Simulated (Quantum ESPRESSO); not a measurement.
## CoO: single-point calculation (part 2 of 3)

The same run, continued: CoO (P-6m2, 4 atoms in the cell); Kohn-Sham DFT of a periodic cell, revPBE, DFT+U, SPMS 1.0 PBE, spin-polarised (Quantum ESPRESSO 7.5); cutoff 1197.3 eV, 4×3×5 k-mesh, Gaussian smearing of 0.05 eV, collinear spins. The structure was built on a prototype by a generator; it need not be a known phase.

Geometry of the input (Å; fractional positions):
```
-1.4281  -2.4736  -0.0000
-4.2844  2.4736  -0.0000
-0.0000  -0.0000  -2.7876
Co 0.0000  0.0000  0.0000
O  0.5000  0.8333  0.5000
Co 0.5000  0.5000  0.0000
O  0.0000  0.3333  0.5000
```

Output, continued
```
     =================== HUBBARD OCCUPATIONS ===================
     ------------------------ ATOM    1 ------------------------
     Tr[ns(  1)] (up, down, total) =   4.95392  2.40056  7.35449
     Atomic magnetic moment for atom   1 =   2.55336
     SPIN  1
     eigenvalues:
       0.987  0.990  0.991  0.993  0.994
     eigenvectors (columns):
       0.000  0.966 -0.000  0.000 -0.259
      -0.000 -0.000 -0.866 -0.500 -0.000
       0.000  0.000  0.500 -0.866 -0.000
      -0.866  0.129  0.000 -0.000  0.483
      -0.500 -0.224  0.000  0.000 -0.837
     occupation matrix ns (before diag.):
       0.990  0.000  0.000 -0.001  0.001
       0.000  0.991  0.001 -0.000 -0.000
       0.000  0.001  0.993  0.000  0.000
      -0.001 -0.000  0.000  0.988 -0.003
       0.001 -0.000  0.000 -0.003  0.992
     SPIN  2
     eigenvalues:
       0.117  0.161  0.166  0.977  0.979
     eigenvectors (columns):
       0.009  0.000 -0.000  0.000  1.000
      -0.000 -0.866  0.500  0.000  0.000
      -0.000  0.500  0.866 -0.000  0.000
      -0.500 -0.000 -0.000 -0.866  0.004
       0.866 -0.000 -0.000 -0.500 -0.007
     occupation matrix ns (before diag.):
       0.979  0.000  0.000  0.004 -0.006
       0.000  0.162  0.002 -0.000  0.000
       0.000  0.002  0.165  0.000  0.000
       0.004 -0.000  0.000  0.762  0.372
      -0.006  0.000  0.000  0.372  0.332
     ------------------------ ATOM    3 ------------------------
     Tr[ns(  3)] (up, down, total) =   2.40057  4.95392  7.35449
     Atomic magnetic moment for atom   3 =  -2.55336
     SPIN  1
     eigenvalues:
       0.117  0.161  0.166  0.977  0.979
     eigenvectors (columns):
       0.009  0.000 -0.000  0.000  1.000
      -0.000 -0.866  0.500  0.000  0.000
      -0.000  0.500  0.866 -0.000  0.000
      -0.500 -0.000 -0.000 -0.866  0.004
       0.866 -0.000 -0.000 -0.500 -0.007
     occupation matrix ns (before diag.):
       0.979  0.000  0.000  0.004 -0.006
       0.000  0.162  0.002 -0.000  0.000
       0.000  0.002  0.165  0.000  0.000
       0.004 -0.000  0.000  0.762  0.372
      -0.006  0.000  0.000  0.372  0.332
     SPIN  2
     eigenvalues:
       0.987  0.990  0.991  0.993  0.994
     eigenvectors (columns):
       0.000  0.966 -0.000  0.000 -0.259
      -0.000 -0.000 -0.866 -0.500 -0.000
       0.000  0.000  0.500 -0.866 -0.000
      -0.866  0.129  0.000 -0.000  0.483
      -0.500 -0.224  0.000  0.000 -0.837
     occupation matrix ns (before diag.):
       0.990  0.000  0.000 -0.001  0.001
       0.000  0.991  0.001 -0.000 -0.000
       0.000  0.001  0.993  0.000  0.000
      -0.001 -0.000  0.000  0.988 -0.003
       0.001 -0.000  0.000 -0.003  0.992

     Number of occupied Hubbard levels =   14.7090

 ------ SPIN UP ------------

          k =-0.0000 0.0000 0.0000 (  3665 PWs)   bands (ev):

   -82.1469 -80.2025 -45.8782 -45.8212 -45.7013 -43.1407 -43.1083 -42.9925
    -5.0003  -3.8160   7.1484   9.1361   9.2600   9.9240  10.1888  10.3502
    11.2974  11.5030  11.6478  12.6081  12.6570  12.7873  14.2267  15.5059
    15.7162  15.7542  16.4169  20.2328  23.5119  29.1832  29.4161  30.9688
    31.0640  31.7017  31.9346

          k =-0.0000 0.0000-0.2049 (  3674 PWs)   bands (ev):

   -82.1456 -80.2011 -45.8766 -45.8198 -45.7174 -43.1389 -43.1068 -43.0109
    -4.6980  -3.6600   7.4219   8.6734   9.0195   9.4016   9.4972  10.3688
    11.3066  11.6709  11.7526  12.2235  12.8045  12.8403  13.8112  15.6415
    16.1330  16.1388  17.2230  21.1855  23.0342  27.2281  29.3343  30.1747
    30.6032  31.9950  31.9953

          k =-0.0000 0.0000-0.4099 (  3710 PWs)   bands (ev):

   -82.1438 -80.1992 -45.8740 -45.8176 -45.7432 -43.1360 -43.1043 -43.0404
    -4.1397  -3.3863   6.7185   7.7312   8.4940   8.9038   9.9479  10.7710
    10.8757  11.6707  11.7705  12.7988  12.9007  13.2190  13.5827  15.0352
    16.0680  16.6873  19.9975  20.2795  23.4392  24.7225  27.2998  29.0823
    29.2422  34.5918  34.6104

          k =-0.1667 0.0962 0.0000 (  3706 PWs)   bands (ev):

   -82.1469 -80.2024 -45.8780 -45.8212 -45.7013 -43.1410 -43.1083 -42.9925
    -4.7448  -4.1330   7.6843   9.0345   9.2806  10.0590  10.2028  10.3507
    11.0195  11.2257  11.2959  12.1547  12.8638  12.9477  14.0404  15.5170
    15.7150  16.3599  17.0555  19.0552  25.1099  28.1711  29.4580  29.6423
    31.2946  31.8216  31.9855

          k =-0.1667 0.0962-0.2049 (  3708 PWs)   bands (ev):

   -82.1456 -80.2010 -45.8765 -45.8198 -45.7174 -43.1392 -43.1068 -43.0109
    -4.4748  -3.9319   7.9174   8.6218   9.2185   9.3810   9.5121  10.4857
    11.0467  11.3019  11.4897  11.7152  12.8722  13.0260  13.7689  15.5338
    15.8833  16.1735  18.4798  20.1756  24.8744  27.4037  28.8100  28.8356
    31.0226  31.0719  31.9204

          k =-0.1667 0.0962-0.4099 (  3692 PWs)   bands (ev):

   -82.1438 -80.1991 -45.8739 -45.8176 -45.7432 -43.1364 -43.1043 -43.0405
    -3.9860  -3.5730   7.0757   7.7347   8.8233   8.9456   9.6238  10.5098
    10.9479  11.5725  11.7528  12.1407  12.7228  13.3527  13.6961  14.8795
    15.9099  16.7017  20.6780  20.7850  24.0792  25.1120  27.5440  29.8136
    30.0688  30.4809  32.6333

          k =-0.1250-0.2165 0.0000 (  3686 PWs)   bands (ev):

   -82.1456 -80.2012 -45.8766 -45.8391 -45.6998 -43.1392 -43.1281 -42.9908
    -4.5814  -3.7029   7.8393   8.7978   9.0781   9.2214   9.7734   9.9307
    10.4952  11.7963  11.8796  12.0263  12.7373  12.7493  13.2398  15.6837
    15.7914  16.6454  17.7248  22.3880  23.9697  25.8041  27.3240  29.3713
    31.5803  32.3472  33.2388

          k =-0.1250-0.2165-0.2049 (  3703 PWs)   bands (ev):

   -82.1442 -80.1998 -45.8751 -45.8375 -45.7158 -43.1374 -43.1263 -43.0091
    -4.3310  -3.5552   8.0096   8.6812   8.7827   9.2696   9.3648   9.6464
    10.8772  11.0853  11.6645  12.3168  12.6762  12.8538  13.5558  15.5354
    16.0245  16.3635  19.0405  22.1368  23.9021  26.6464  27.3506  28.1437
    30.0233  30.6734  31.1906

          k =-0.1250-0.2165-0.4099 (  3701 PWs)   bands (ev):

   -82.1423 -80.1977 -45.8725 -45.8350 -45.7413 -43.1345 -43.1235 -43.0382
    -3.8829  -3.2936   7.3118   7.8575   8.1176   9.4519   9.6548  10.3212
    10.4188  11.0936  11.9908  12.6304  12.6913  12.9839  13.5514  15.5041
    16.2927  16.6227  20.7133  20.8245  23.4180  24.5579  27.2685  28.6806
    29.1138  29.2172  31.4507

          k =-0.2917-0.1203 0.0000 (  3701 PWs)   bands (ev):

   -82.1457 -80.2012 -45.8765 -45.8392 -45.6998 -43.1392 -43.1280 -42.9908
    -4.3873  -3.9194   7.7844   8.2789   9.2206   9.6815   9.7357  10.2697
    10.6812  11.2052  11.8514  11.9869  12.8342  12.8707  13.3788  15.6614
    15.8267  16.5675  18.3662  20.3722  24.9330  26.1696  27.4957  29.5520
    31.7252  32.0743  32.5869

          k =-0.2917-0.1203-0.2049 (  3711 PWs)   bands (ev):

   -82.1443 -80.1998 -45.8750 -45.8376 -45.7158 -43.1374 -43.1262 -43.0091
    -4.1649  -3.7407   8.0177   8.5321   8.7100   9.1356   9.6277  10.0770
    10.7868  11.0552  11.6185  12.1935  12.4567  13.0288  13.5649  15.6124
    16.0117  16.2637  19.6015  20.9772  24.8582  26.0661  27.8030  28.4337
    29.2001  30.8812  32.2425

          k =-0.2917-0.1203-0.4099 (  3711 PWs)   bands (ev):

   -82.1424 -80.1978 -45.8724 -45.8351 -45.7413 -43.1346 -43.1234 -43.0382
    -3.7734  -3.4209   7.5344   7.9435   8.2372   9.1724   9.5875  10.1480
    10.6247  11.1709  11.7817  12.1271  12.6648  13.4355  13.6031  15.2741
    16.0602  16.8087  20.7291  20.9288  24.9255  25.0010  26.6770  28.1143
    29.1723  29.3678  30.6574

          k = 0.2500 0.4330 0.0000 (  3704 PWs)   bands (ev):

   -82.1445 -80.1998 -45.8751 -45.8568 -45.6983 -43.1479 -43.1375 -42.9892
    -3.9367  -3.7651   7.6893   7.9907   8.9742   9.6491   9.6764   9.6777
     9.9996  11.4675  11.8324  11.9601  12.7442  12.8259  13.0307  15.7178
    16.0744  16.6788  20.8501  21.1250  24.5577  24.8212  26.7367  27.0288
    32.3158  32.9984  33.7926

          k = 0.2500 0.4330-0.2049 (  3702 PWs)   bands (ev):

   -82.1431 -80.1983 -45.8735 -45.8551 -45.7141 -43.1459 -43.1358 -43.0072
    -3.7898  -3.5863   7.9072   8.2015   8.6560   9.1191   9.4397  10.0027
    10.3029  10.8588  11.5694  12.1730  12.6704  13.0786  13.3836  15.7938
    16.0807  16.4131  21.1669  21.5252  24.4175  24.7083  27.2424  27.4593
    29.2527  29.6527  31.8843

          k = 0.2500 0.4330-0.4099 (  3728 PWs)   bands (ev):

   -82.1410 -80.1961 -45.8710 -45.8522 -45.7393 -43.1427 -43.1330 -43.0360
    -3.5340  -3.2727   7.8338   7.9391   8.1365   8.7038   9.6385   9.9784
    10.5076  11.3119  11.7414  12.4104  12.4378  13.0959  13.4905  16.0579
    16.5274  16.6194  20.5393  20.8947  24.1671  24.5314  26.7713  27.0862
    28.9284  28.9776  29.2267

          k = 0.0833 0.5292 0.0000 (  3704 PWs)   bands (ev):

   -82.1448 -80.2001 -45.8750 -45.8569 -45.6983 -43.1477 -43.1372 -42.9892
    -3.9275  -3.7510   7.1955   7.4774   8.9608   9.6213   9.7545  10.3754
    10.6365  11.4190  11.8307  11.9363  12.9438  12.9728  13.0695  15.8526
    16.0595  16.6284  20.3680  20.4421  23.4446  24.0050  28.6665  28.8084
    31.8693  32.1639  32.4217

          k = 0.0833 0.5292-0.2049 (  3702 PWs)   bands (ev):

   -82.1433 -80.1985 -45.8734 -45.8552 -45.7141 -43.1457 -43.1355 -43.0072
    -3.7828  -3.5773   7.5347   7.6119   8.9942   9.1001   9.5479  10.2199
    10.7737  11.1979  11.3873  12.2944  12.6272  13.2048  13.2815  15.8986
    16.1658  16.2924  21.1312  21.2783  23.0912  23.5614  28.9025  29.0344
    29.7005  30.1237  30.8477

          k = 0.0833 0.5292-0.4099 (  3714 PWs)   bands (ev):

   -82.1412 -80.1963 -45.8709 -45.8523 -45.7393 -43.1425 -43.1327 -43.0360
    -3.5307  -3.2736   7.7847   7.8334   8.3415   8.5644   9.4239   9.9893
    10.6287  11.4683  11.6870  12.3886  12.7236  13.3474  13.4123  15.8532
    16.3847  16.7711  20.0966  20.5310  24.5636  24.7941  26.9690  27.2264
    28.9812  29.1926  29.1935

 ------ SPIN DOWN ----------

          k =-0.0000 0.0000 0.0000 (  3665 PWs)   bands (ev):

   -82.1470 -80.2024 -45.8782 -45.8212 -45.7014 -43.1406 -43.1082 -42.9924
    -5.0003  -3.8159   7.1484   9.1361   9.2600   9.9240  10.1888  10.3501
    11.2975  11.5030  11.6479  12.6081  12.6569  12.7873  14.2267  15.5059
    15.7162  15.7542  16.4170  20.2328  23.5119  29.1832  29.4161  30.9688
    31.0640  31.7017  31.9346

          k =-0.0000 0.0000-0.2049 (  3674 PWs)   bands (ev):

   -82.1457 -80.2010 -45.8767 -45.8198 -45.7175 -43.1388 -43.1067 -43.0109
    -4.6980  -3.6600   7.4219   8.6734   9.0196   9.4016   9.4972  10.3688
    11.3066  11.6709  11.7526  12.2235  12.8045  12.8403  13.8112  15.6416
    16.1330  16.1388  17.2230  21.1855  23.0342  27.2281  29.3343  30.1747
    30.6032  31.9950  31.9953

          k =-0.0000 0.0000-0.4099 (  3710 PWs)   bands (ev):

   -82.1439 -80.1991 -45.8741 -45.8176 -45.7433 -43.1360 -43.1042 -43.0403
    -4.1397  -3.3863   6.7185   7.7312   8.4940   8.9037   9.9479  10.7710
    10.8757  11.6708  11.7704  12.7988  12.9007  13.2191  13.5827  15.0353
    16.0680  16.6873  19.9975  20.2795  23.4392  24.7225  27.2998  29.0823
    29.2422  34.5918  34.6104

          k =-0.1667 0.0962 0.0000 (  3706 PWs)   bands (ev):

   -82.1470 -80.2023 -45.8781 -45.8212 -45.7014 -43.1409 -43.1083 -42.9924
    -4.7448  -4.1330   7.6842   9.0344   9.2806  10.0590  10.2028  10.3506
    11.0195  11.2257  11.2959  12.1547  12.8638  12.9477  14.0405  15.5170
    15.7151  16.3600  17.0555  19.0552  25.1099  28.1711  29.4580  29.6423
    31.2946  31.8216  31.9855

          k =-0.1667 0.0962-0.2049 (  3708 PWs)   bands (ev):

   -82.1457 -80.2009 -45.8765 -45.8199 -45.7175 -43.1392 -43.1067 -43.0109
    -4.4748  -3.9319   7.9173   8.6218   9.2185   9.3810   9.5121  10.4857
    11.0467  11.3019  11.4898  11.7152  12.8722  13.0260  13.7689  15.5339
    15.8833  16.1736  18.4798  20.1756  24.8744  27.4037  28.8100  28.8356
    31.0226  31.0719  31.9204

          k =-0.1667 0.0962-0.4099 (  3692 PWs)   bands (ev):

   -82.1439 -80.1990 -45.8740 -45.8176 -45.7432 -43.1363 -43.1043 -43.0404
    -3.9860  -3.5730   7.0757   7.7348   8.8233   8.9456   9.6238  10.5097
    10.9479  11.5725  11.7528  12.1407  12.7229  13.3527  13.6961  14.8795
    15.9099  16.7017  20.6780  20.7850  24.0792  25.1120  27.5440  29.8136
    30.0688  30.4809  32.6338

          k =-0.1250-0.2165 0.0000 (  3686 PWs)   bands (ev):

   -82.1457 -80.2011 -45.8767 -45.8391 -45.6999 -43.1391 -43.1280 -42.9908
    -4.5814  -3.7029   7.8393   8.7978   9.0781   9.2214   9.7734   9.9307
    10.4952  11.7963  11.8796  12.0263  12.7373  12.7493  13.2398  15.6837
    15.7914  16.6455  17.7248  22.3880  23.9697  25.8041  27.3240  29.3713
    31.5803  32.3472  33.2388

          k =-0.1250-0.2165-0.2049 (  3703 PWs)   bands (ev):

   -82.1443 -80.1997 -45.8751 -45.8376 -45.7158 -43.1373 -43.1262 -43.0090
    -4.3310  -3.5552   8.0096   8.6812   8.7827   9.2696   9.3648   9.6464
    10.8772  11.0853  11.6645  12.3168  12.6762  12.8539  13.5558  15.5354
    16.0245  16.3635  19.0405  22.1368  23.9021  26.6464  27.3506  28.1437
    30.0233  30.6734  31.1906

          k =-0.1250-0.2165-0.4099 (  3701 PWs)   bands (ev):

   -82.1424 -80.1976 -45.8726 -45.8351 -45.7413 -43.1345 -43.1234 -43.0381
    -3.8829  -3.2936   7.3118   7.8574   8.1176   9.4519   9.6548  10.3212
    10.4188  11.0936  11.9908  12.6304  12.6912  12.9839  13.5514  15.5041
    16.2927  16.6227  20.7133  20.8245  23.4180  24.5579  27.2685  28.6806
    29.1138  29.2172  31.4508

          k =-0.2917-0.1203 0.0000 (  3701 PWs)   bands (ev):

   -82.1458 -80.2011 -45.8766 -45.8392 -45.6999 -43.1391 -43.1279 -42.9908
    -4.3873  -3.9194   7.7844   8.2789   9.2205   9.6815   9.7356  10.2696
    10.6812  11.2051  11.8514  11.9869  12.8343  12.8707  13.3789  15.6614
    15.8267  16.5676  18.3662  20.3722  24.9330  26.1696  27.4957  29.5520
    31.7252  32.0743  32.5869

          k =-0.2917-0.1203-0.2049 (  3711 PWs)   bands (ev):

   -82.1444 -80.1997 -45.8750 -45.8376 -45.7158 -43.1373 -43.1262 -43.0090
    -4.1649  -3.7407   8.0177   8.5321   8.7099   9.1356   9.6277  10.0770
    10.7868  11.0551  11.6185  12.1935  12.4567  13.0288  13.5650  15.6125
    16.0117  16.2637  19.6015  20.9772  24.8582  26.0661  27.8030  28.4337
    29.2001  30.8812  32.2430

          k =-0.2917-0.1203-0.4099 (  3711 PWs)   bands (ev):

   -82.1425 -80.1977 -45.8725 -45.8351 -45.7413 -43.1345 -43.1233 -43.0382
    -3.7734  -3.4208   7.5344   7.9434   8.2372   9.1724   9.5875  10.1480
    10.6247  11.1709  11.7817  12.1270  12.6648  13.4355  13.6031  15.2742
    16.0602  16.8088  20.7291  20.9288  24.9255  25.0010  26.6770  28.1143
    29.1723  29.3678  30.6575

          k = 0.2500 0.4330 0.0000 (  3704 PWs)   bands (ev):

   -82.1446 -80.1997 -45.8751 -45.8568 -45.6984 -43.1479 -43.1375 -42.9891
    -3.9367  -3.7650   7.6892   7.9907   8.9741   9.6491   9.6764   9.6777
     9.9996  11.4675  11.8324  11.9601  12.7442  12.8259  13.0307  15.7178
    16.0744  16.6788  20.8501  21.1250  24.5577  24.8212  26.7367  27.0288
    32.3157  32.9985  33.7926

          k = 0.2500 0.4330-0.2049 (  3702 PWs)   bands (ev):

   -82.1432 -80.1982 -45.8736 -45.8551 -45.7142 -43.1459 -43.1357 -43.0072
    -3.7898  -3.5863   7.9072   8.2015   8.6560   9.1191   9.4397  10.0027
    10.3029  10.8588  11.5693  12.1730  12.6703  13.0786  13.3836  15.7938
    16.0807  16.4131  21.1668  21.5252  24.4175  24.7083  27.2424  27.4593
    29.2527  29.6527  31.8848

          k = 0.2500 0.4330-0.4099 (  3728 PWs)   bands (ev):

   -82.1411 -80.1960 -45.8711 -45.8523 -45.7394 -43.1426 -43.1329 -43.0360
    -3.5340  -3.2727   7.8338   7.9391   8.1365   8.7038   9.6385   9.9784
    10.5076  11.3119  11.7414  12.4104  12.4378  13.0959  13.4905  16.0579
    16.5274  16.6194  20.5392  20.8947  24.1671  24.5314  26.7712  27.0862
    28.9279  28.9776  29.2267

          k = 0.0833 0.5292 0.0000 (  3704 PWs)   bands (ev):

   -82.1449 -80.2000 -45.8750 -45.8569 -45.6984 -43.1477 -43.1372 -42.9891
    -3.9275  -3.7509   7.1955   7.4775   8.9608   9.6213   9.7544  10.3754
    10.6365  11.4190  11.8307  11.9363  12.9439  12.9728  13.0695  15.8527
    16.0595  16.6285  20.3680  20.4421  23.4445  24.0050  28.6665  28.8084
    31.8692  32.1639  32.4217

          k = 0.0833 0.5292-0.2049 (  3702 PWs)   bands (ev):

   -82.1434 -80.1984 -45.8735 -45.8552 -45.7142 -43.1457 -43.1355 -43.0072
    -3.7828  -3.5772   7.5347   7.6119   8.9942   9.1001   9.5479  10.2199
    10.7737  11.1979  11.3873  12.2944  12.6272  13.2048  13.2815  15.8986
    16.1659  16.2925  21.1311  21.2783  23.0912  23.5614  28.9025  29.0344
    29.7005  30.1237  30.8483

          k = 0.0833 0.5292-0.4099 (  3714 PWs)   bands (ev):

   -82.1413 -80.1962 -45.8710 -45.8524 -45.7394 -43.1425 -43.1327 -43.0360
    -3.5308  -3.2735   7.7847   7.8334   8.3415   8.5644   9.4239   9.9893
    10.6287  11.4682  11.6870  12.3885  12.7236  13.3474  13.4124  15.8532
    16.3847  16.7711  20.0966  20.5311  24.5636  24.7941  26.9690  27.2264
    28.9812  29.1926  29.1927

     the Fermi energy is    14.6408 ev

!    total energy              =    -632.61331428 Ry
     estimated scf accuracy    <          4.7E-09 Ry
     smearing contrib. (-TS)   =      -0.00000000 Ry
     internal energy E=F+TS    =    -632.61331428 Ry

     The total energy is F=E-TS. E is the sum of the following terms:
     one-electron contribution =    -256.42223048 Ry
     hartree contribution      =     154.67996463 Ry
     xc contribution           =    -110.03823497 Ry
     ewald contribution        =    -420.90116637 Ry
     Hubbard energy            =       0.06835291 Ry

     total magnetization       =    -0.00 Bohr mag/cell
     absolute magnetization    =     5.48 Bohr mag/cell

     convergence has been achieved in  16 iterations

     Forces acting on atoms (cartesian axes, Ry/au):

     atom    1 type  1   force =     0.00616801   -0.00356110   -0.00000000
     atom    2 type  2   force =    -0.00615238    0.00355208    0.00000000
     atom    3 type  3   force =     0.00613640   -0.00354285   -0.00000000
     atom    4 type  4   force =    -0.00615203    0.00355188    0.00000000

     Total force =     0.014208     Total SCF correction =     0.000149

     Computing stress (Cartesian axis) and pressure

          total   stress  (Ry/bohr**3)                   (kbar)     P=       31.37
   0.00045313   0.00010702   0.00000000           66.66       15.74        0.00
   0.00010702   0.00057670   0.00000000           15.74       84.84        0.00
   0.00000000   0.00000000  -0.00039015            0.00        0.00      -57.39

=------------------------------------------------------------------------------=
   JOB DONE.
=------------------------------------------------------------------------------=
```

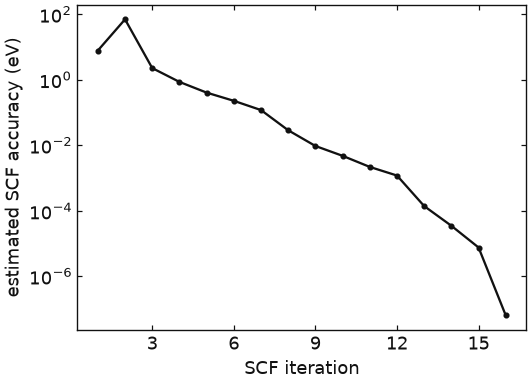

Figure 1. Convergence of the self-consistent field: estimated SCF accuracy against the iteration. The field takes 16 iterations in all.

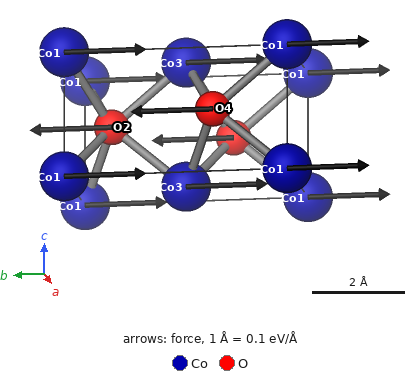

Figure 2. Forces on the atoms as black arrows (ball-and-stick view of the cell of the calculation, seen at an oblique angle; atoms are numbered from 1 in the order of the input). The largest act on Co1 (0.18 eV/Å); O2, O4 (0.18 eV/Å); Co3 (0.18 eV/Å). The geometry is not a stationary point of this energy.

This output came from the following input.

Timing: the revPBE+U single point behind this (4 atoms in its input) needed 55 s of wall time on 2 MPI ranks of Arm Neoverse V1. Launch command: `OMP_NUM_THREADS=1 mpirun -n 2 pw.x -nk 2 -in pw.in > pw.out`. The host was shared with other jobs, which can slow a run.
